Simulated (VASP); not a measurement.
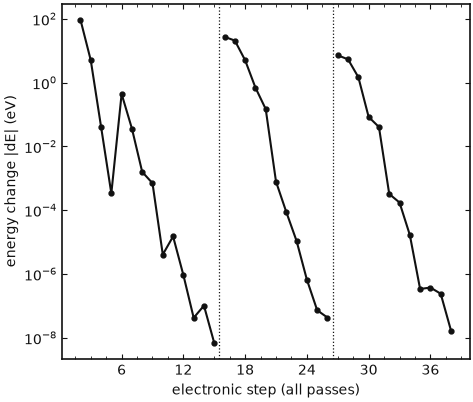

The plot shows the electronic steps of a calculation: energy change |dE|. Each stretch between dotted lines is the SCF of one geometry step of a relaxation.

ZnS (Fm-3m, 2 atoms in the cell); VASP, DFT, PBE, plane waves, PAW; cutoff 600 eV, 8×8×8 k-mesh, Fermi–Dirac smearing of 0.02 eV.

**Did the calculation converge?**

The run converged; it took 38 steps in all. There are 3 passes, of 15, 11 and 12 steps. In pass 1 (steps counted along the axis), the energy change falls unevenly and jumps up by a factor of two or more 3 times on the way down, most sharply at step 6 (by about 3 orders of magnitude). The jump at step 6 comes where the charge density, held fixed for the first 5 steps, starts to be updated.
